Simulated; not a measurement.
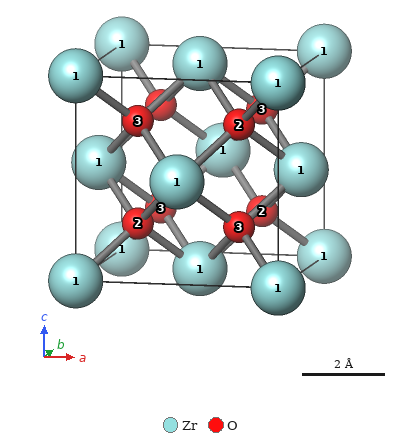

Figure 1. The input geometry (ball-and-stick view of the cell 4 times as large as that of the calculation, set on its symmetry axes, seen slightly off an axis; atoms are numbered from 1 in the order of the input). An atom can appear more than once, as a periodic image.

# Single-point calculation, with input and output: ZrO2

ZrO2 (3 atoms in the cell), computed with DFT, r2SCAN, all-electron LAPW.

The run did not end well. Figures and captions count atoms from 1; the log counts them from 0 in places.

## Output
```
Warning: crystal.symmetry: narrowed to the stabiliser of the k-point mesh — unitary ops 48 → 12; excluded 36 operations that carry a point of the 12×12×12 mesh (shift [0.5, 0.5, 0.5]) off the mesh (the run samples exactly the mesh kpoints.mp_grid names, as under crystal.symmetry.detect: false, and its converged state has the mesh's symmetry, not the crystal's; ε∞, the Born charges and the force constants of a linear response (`dielectric:` by the response, `phonons.method: dfpt`) are averaged over those of the crystal's operations that the state keeps within a tolerance, where `mesh_tensors`, `unaveraged_element` or `gamma_mean_max_change_ev_ang2` stands beside them; a row that `dielectric.field_direction` solves alone is averaged likewise, with nothing beside; a Γ-centred mesh of equal divisions is mapped onto itself by every operation and keeps the whole group, as does a half-shifted one under kpoints.further_shifts: images)
Zr: projections on atomic orbitals take those of the free atom 1s2 2s2 2p6 3s2 3p6 3d10 4s2 4p6 4d2 5s2, of charge +0.00 (hamiltonian.pseudopotentials.projection_atoms)
O: projections on atomic orbitals take those of the free atom 1s2 2s2 2p4, of charge +0.00 (hamiltonian.pseudopotentials.projection_atoms)
LAPW: plane waves up to 9.070 Å⁻¹, error target 1.0e-3 eV per atom; small_component_spin mean_spin; O in spheres of 1.034 Å, 8 of its electrons in bands, Dirac shells []; Zr in spheres of 1.170 Å, 30 of its electrons in bands, Dirac shells [] (how accurate: hamiltonian.pseudopotentials.lapw.basis_error, Limitations)
Engine: dft, x86_64-unknown-linux-gnu
Pseudopotentials: kind: all_electron
Pseudopotential: Zr, LAPW, valence charge 30, lapw/all_electron/scalar/gaussian/Zr, Koelling and Harmon's equation, gaussian nucleus
Pseudopotential: O, LAPW, valence charge 8, lapw/all_electron/scalar/gaussian/O, Koelling and Harmon's equation, gaussian nucleus
Functional definition: r2SCAN
  parameter k0 = 0.174
  parameter k1 = 0.065
  parameter a1 = 4.9479
  exchange = r2scan_x(k0 = k0, k1 = k1, a1 = a1)
  correlation = r2scan_c
Crystal: 3 atoms, lattice volume = 32.959 Å³
Basis set: ecut = 313.4311095935779 eV, 411 PW (Γ), exchange–correlation at level 3
Bands: 28, of which v1, the nominal top of the filled ones, is band 23 counted from 1 (22 counted from 0)
Symmetry: 12 space group operations
k-points: 182 of 1728
Non-local potential: Zr, projectors of the file, none
Non-local potential: O, projectors of the file, none
Initial density: superposition of atomic densities (chi_scale 0.1, normalization cell, long waves kept (reshape's long-wave potential 0.00 eV rms))
Starting moments: Σ|m| = 0.6 μB on 3 of 3 sites
Initial wavefunctions: plane waves of lowest kinetic energy (no species holds an atomic orbital)
Functional: x = r2scan, c = r2scan; τ floored in thin density (d = 2e-4 eV/Å³)
iter 1 solved again at ethr=7.95e-3 eV; its pass at ethr=1.00e-1 eV (dr2=3.66e0 eV) is discarded
SCF iter   1: F=—  HF=-102045.059535 eV  |F-HF|=—  |Δ(HF+E_count)|=         —  Δρ=4.86e-2 (↑3.95e-2 ↓4.86e-2)  dr2=2.90e0  dr2_τ=2.28e-1  dr2_m=3.61e-2  M=0.000 μB ∫|m|=0.077 μB  β_m=0.30  ethr=7.95e-3  ⟨swp⟩=3.0  Hψ=67317  notcnv=0
Mixer restart at iter 1: flushing history
preconditioner: auto → none  [insulator: Δε(μ)=4.067 eV  Ē_g=18.828 eV  σ=0.050 eV  W_gap=1.00  n_scr=14 (ndim 8)  ℏωp=30.3 eV  f_vac=0.003  D(μ)=0.00/eV (n_scr^D=0)  ε∞_Penn≈3.6]
SCF iter   2: F=—  HF=-102046.232903 eV  |F-HF|=—  |Δ(HF+E_count)|=    1.17e0  Δρ=3.40e-2 (↑2.65e-2 ↓3.40e-2)  dr2=1.31e0  dr2_τ=4.06e-2  dr2_m=1.85e-2  M=0.000 μB ∫|m|=0.054 μB  β_m=0.30  ethr=6.30e-3  ⟨swp⟩=2.0  Hψ=29272  notcnv=0  κ⁻¹=1.0e0(r=1)
iter 3 solved again at ethr=1.12e-4 eV; its pass at ethr=2.84e-3 eV (dr2=5.14e-2 eV) is discarded
SCF iter   3: F=—  HF=-102047.597856 eV  |F-HF|=—  |Δ(HF+E_count)|=    1.36e0  Δρ=7.72e-3 (↑7.72e-3 ↓6.01e-3)  dr2=4.24e-2  dr2_τ=1.67e-1  dr2_m=1.56e-3  M=0.000 μB ∫|m|=0.032 μB  β_m=0.30  ethr=1.12e-4  ⟨swp⟩=3.0  Hψ=56374  notcnv=0  κ⁻¹=1.5e-2(r=2)
eigensolver tolerance schedule: the retry pair's looser diagonalisation over-reported the residual by 0.21 of it (diagonalisation noise at 0.22 of the residual, at the tolerance the schedule requests for it); recorded, not acted on — ethr = c·dr2/N_el stays at c = 1.0e-1
SCF iter   4: F=—  HF=-102047.297526 eV  |F-HF|=—  |Δ(HF+E_count)|=         —  Δρ=9.87e-3 (↑6.70e-3 ↓9.87e-3)  dr2=9.06e-2  dr2_τ=8.28e-3  dr2_m=2.99e-3  M=0.000 μB ∫|m|=0.025 μB  β_m=0.30  ethr=9.22e-5  ⟨swp⟩=3.0  Hψ=34022  notcnv=0
Mixer restart at iter 4: flushing history
SCF iter   5: F=—  HF=-102047.360918 eV  |F-HF|=—  |Δ(HF+E_count)|=         —  Δρ=6.78e-3 (↑4.55e-3 ↓6.78e-3)  dr2=4.14e-2  dr2_τ=5.22e-3  dr2_m=1.51e-3  M=0.000 μB ∫|m|=0.021 μB  β_m=0.30  ethr=9.22e-5  ⟨swp⟩=2.6  Hψ=31300  notcnv=0
the basis was enlarged: its passes take 926.0 KiB over the memory plan, 2 of 2 planned eigensolver slots
SCF iter   6: F=—  HF=-102047.391358 eV  |F-HF|=—  |Δ(HF+E_count)|=   3.04e-2  Δρ=4.82e-3 (↑3.20e-3 ↓4.82e-3)  dr2=2.07e-2  dr2_τ=2.73e-3  dr2_m=7.74e-4  M=0.000 μB ∫|m|=0.017 μB  β_m=0.30  ethr=8.99e-5  ⟨swp⟩=2.0  Hψ=28827  notcnv=0  κ⁻¹=1.0e0(r=1)
SCF iter   7: F=—  HF=-102047.424987 eV  |F-HF|=—  |Δ(HF+E_count)|=   3.36e-2  Δρ=2.46e-4 (↑2.46e-4 ↓2.37e-4)  dr2=7.13e-5  dr2_τ=1.39e-5  dr2_m=4.22e-6  M=0.000 μB ∫|m|=0.006 μB  β_m=0.30  ethr=4.49e-5  ⟨swp⟩=2.0  Hψ=31002  notcnv=0  κ⁻¹=6.3e-4(r=2)
SCF iter   8: F=—  HF=-102047.425260 eV  |F-HF|=—  |Δ(HF+E_count)|=   2.73e-4  Δρ=1.81e-4 (↑9.79e-5 ↓1.81e-4)  dr2=3.23e-5  dr2_τ=9.81e-6  dr2_m=1.44e-6  M=0.000 μB ∫|m|=0.003 μB  β_m=0.30  ethr=1.55e-7  ⟨swp⟩=3.0  Hψ=31502  notcnv=0  κ⁻¹=1.4e-5(r=3)
SCF iter   9: F=—  HF=-102047.425310 eV  |F-HF|=—  |Δ(HF+E_count)|=   4.99e-5  Δρ=1.14e-4 (↑8.55e-5 ↓1.14e-4)  dr2=1.37e-5  dr2_τ=4.41e-6  dr2_m=1.09e-6  M=0.000 μB ∫|m|=0.003 μB  β_m=0.30  ethr=7.03e-8  ⟨swp⟩=2.1  Hψ=29361  notcnv=0  κ⁻¹=1.4e-5(r=4)
SCF iter  10: F=—  HF=-102047.425349 eV  |F-HF|=—  |Δ(HF+E_count)|=   3.93e-5  Δρ=3.20e-5 (↑3.20e-5 ↓1.87e-5)  dr2=4.24e-7  dr2_τ=5.31e-7  dr2_m=9.17e-8  M=0.000 μB ∫|m|=0.001 μB  β_m=0.30  ethr=2.99e-8  ⟨swp⟩=3.0  Hψ=30861  notcnv=0  κ⁻¹=2.8e-6(r=5)
SCF iter  11: F=—  HF=-102047.425351 eV  |F-HF|=—  |Δ(HF+E_count)|=   1.79e-6  Δρ=1.01e-5 (↑1.01e-5 ↓9.89e-6)  dr2=4.58e-8  dr2_τ=9.49e-8  dr2_m=2.11e-8  M=0.000 μB ∫|m|=0.000 μB  β_m=0.30  ethr=9.21e-10  ⟨swp⟩=3.0  Hψ=31096  notcnv=0  κ⁻¹=4.8e-8(r=6)
SCF iter  12: F=—  HF=-102047.425351 eV  |F-HF|=—  |Δ(HF+E_count)|=   4.85e-9  Δρ=1.08e-5 (↑7.86e-6 ↓1.08e-5)  dr2=1.47e-7  dr2_τ=9.22e-9  dr2_m=1.12e-9  M=0.000 μB ∫|m|=0.000 μB  β_m=0.30  ethr=9.96e-11  ⟨swp⟩=3.0  Hψ=32422  notcnv=0  κ⁻¹=2.8e-8(r=7)
SCF iter  13: F=—  HF=-102047.425351 eV  |F-HF|=—  |Δ(HF+E_count)|=   2.40e-7  Δρ=2.68e-6 (↑2.44e-6 ↓2.68e-6)  dr2=1.02e-8  dr2_τ=8.88e-10  dr2_m=5.93e-11  M=0.000 μB ∫|m|=0.000 μB  β_m=0.31  ethr=9.96e-11  ⟨swp⟩=3.0  Hψ=31426  notcnv=0  κ⁻¹=6.5e-9(r=8)
SCF iter  14: F=—  HF=-102047.425351 eV  |F-HF|=—  |Δ(HF+E_count)|=   2.33e-8  Δρ=8.76e-7 (↑7.69e-7 ↓8.76e-7)  dr2=1.13e-9  dr2_τ=1.28e-10  dr2_m=1.16e-12  M=0.000 μB ∫|m|=0.000 μB  β_m=0.30  ethr=2.23e-11  ⟨swp⟩=3.0  Hψ=31022  notcnv=0  κ⁻¹=1.3e-10(r=8)
SCF iter  15: F=-102047.425351 eV  HF=-102047.425351 eV  |F-HF|=1.46e-10  |Δ(HF+E_count)|=    0.00e0  Δρ=1.93e-7 (↑1.92e-7 ↓1.93e-7)  dr2=5.88e-11  dr2_τ=1.36e-11  dr2_m=1.14e-13  M=0.000 μB ∫|m|=0.000 μB  ethr=9.36e-12 (applied; sched 2.46e-12)  ⟨swp⟩=2.0  Hψ=29330  notcnv=0
SCF 1 converged in 15 iterations: F = -102047.425351 eV  dr2 = 5.88e-11
```

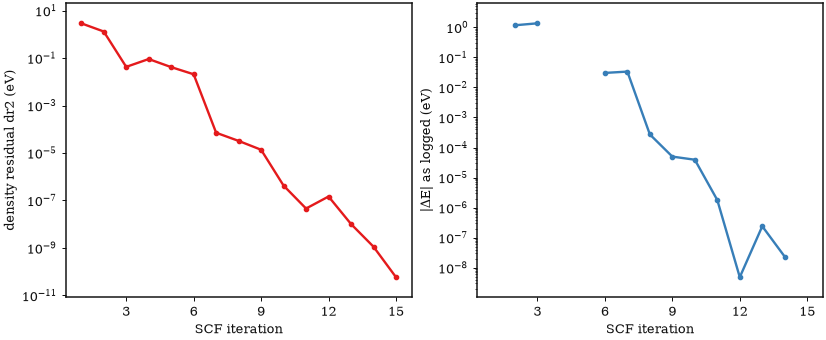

Figure 2. Convergence of the self-consistent field: density residual dr2 and size of the energy change against the SCF iteration. The run ended after 15 iterations.

```
WARN: the starting moments were not kept: the SCF closed with an absolute magnetisation of 7.5e-7 μB, where they sum to 0.6 μB in size (3 sites). That is at most 0.1 of that sum. Measured as dr2_m measures the in/out step, that magnetisation stands 2.5e-14 eV from none, at or under the dr2_threshold of 1.0e-7 eV: it is no larger than a step whose dr2_m would equal this threshold. The system may hold no moment; this SCF shows only that its start led to no more than that. To try another start: raise the starting moments (crystal.atoms[].spin, magnetization.per_species, magnetization.initial_magnetization, or on a non-collinear deck that types none of these the spinor_matrix: blocks that start its atoms; where the total moment is fixed, keep their sum and leave initial_magnetization as it is; typed ones take the place of any that the run laid by itself, positive ones on a crystal's lanthanoids without a Hubbard term where scf.initial_density.shell_occupations: [] is typed) or, if the notice of its spin-set hold's release reads "site moments contracting" or "site moments show no strong build", lengthen the hold (scf.mixing.spin_hold: { on: { confirm: 4 } }). Each may lead to a state that holds a moment. A second SCF, from the converged charge density, with the starting moments and any scf.initial_density.shell_occupations laid on it anew, would have followed, and was not run: the deck does not ask for one (magnetization.retry_lost_moments is false, the default). To let it run, set magnetization.retry_lost_moments: true and run the deck again, where that key's refused combinations let it; where memory then withholds it, that run's warning says so.
NSCF: frozen V_eff on 99 k-points
```

The run was set up as follows.

## Input
```yaml
crystal:
  lattice:
    - [0.0, 2.544773373, 2.544773373]
    - [2.544773373, 0.0, 2.544773373]
    - [2.544773373, 2.544773373, 0.0]
  atoms:
    - { symbol: Zr, position: [0.0, 0.0, 0.0], spin: 0.2 }
    - { symbol: O, position: [0.25, 0.25, 0.25], spin: 0.2 }
    - { symbol: O, position: [0.75, 0.75, 0.75], spin: 0.2 }
kpoints:
  mp_grid: { grid: [12, 12, 12], shift: [0.5, 0.5, 0.5] }
  band_path:
    path:
      - [0.0, 0.0, 0.0]
      - [0.5, 0.0, 0.5]
      - [0.625, 0.25, 0.625]
      - [0.375, 0.375, 0.75]
      - [0.0, 0.0, 0.0]
      - [0.5, 0.5, 0.5]
      - [0.5, 0.25, 0.75]
      - [0.5, 0.0, 0.5]
    npoints: 14
scf:
  occupations: { method: fermi_dirac, width: 0.05 }
hamiltonian:
  xc: r2scan
  pseudopotentials: { kind: all_electron, lapw: { basis_error: 0.001 } }
output:
  forces: true
  stress: true
  eigenvalues: true
  populations: true
magnetization:
  spin_polarized: true
```

Run as:
```bash
dft run input.yaml --threads 1 --pin off --max-ram 3072MiB --backend cpu --events-out ev --progress --plain --runs-dir out
```

## What the run reported

```json
{"quantity": "outcome", "value": "stopped at the time limit"}
{"quantity": "space group (tolerance 0.01 Å)", "value": "Fm-3m (225)"}
{"quantity": "hardware", "value": "1 thread of AMD EPYC (Zen 3), 32 GiB of memory available, shared host"}
{"quantity": "wall time", "value": "2.7 min"}
{"quantity": "peak memory", "value": "1.2 GiB"}
```

## Diagnosis

Settings chosen away from the usual ones: magnetization = {"spin_polarized": true}, kpoints.mp_grid.shift = [0.5, 0.5, 0.5]. The run was cut off by its time limit, so the output is incomplete. Warnings of the run: some starting moments were not kept; the k-point mesh lowers the symmetry that the run can use.
